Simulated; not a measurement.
NiCl₂ (space group P4_2/mnm, No. 136): the geometry relaxed with DFT, PAW plane waves, r2scan; the starting structure was generated, so it need not be a known form of this composition.

```
Ni Cl
1.0
     5.68541    0.00000    0.00000
     0.00000    5.68541    0.00000
     0.00000    0.00000    3.54416
Ni Cl
2 4
Direct
  0.00000 0.00000 0.00000
  0.50000 0.50000 0.50000
  0.30384 0.30384 0.00000
  0.69616 0.69616 0.00000
  0.80384 0.19616 0.50000
  0.19616 0.80384 0.50000
```

Bonds are taken as Cl–Ni below 2.7 Å. The graph is simplified in the usual way: terminal and isolated atoms are pruned, two-connected atoms become edges.

Derive the underlying net.

The result is a binodal (3,6)-connected, three-periodic net: Cl is a 3-connected node; Ni is a 6-connected node, in the ratio 2:1. It is the rtl net, known from rutile. It is a single net, without interpenetration.

```csv
node,links,point symbol,coordination sequence
Cl,3,4.6^2,3 14 19 62 51 144 99 254 163 400
Ni,6,4^2.6^10.8^3,6 10 38 34 102 74 198 130 326 202
```

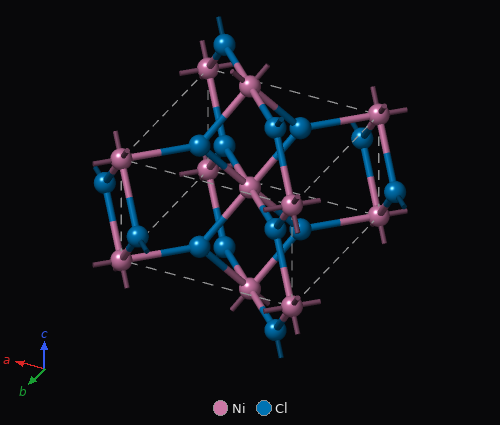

Nodes are coloured by topological kind. Edges to nodes outside the piece are drawn as stubs.

The run behind this (6 atoms in its input) took 3.8 min of wall time on 2 threads of Arm Neoverse V1. Command: `dft run input.yaml --threads 2 --pin off --max-ram 4096MiB --backend cpu --events-out ev --progress --plain --runs-dir out`. The host was shared with other jobs. The program was a development build.
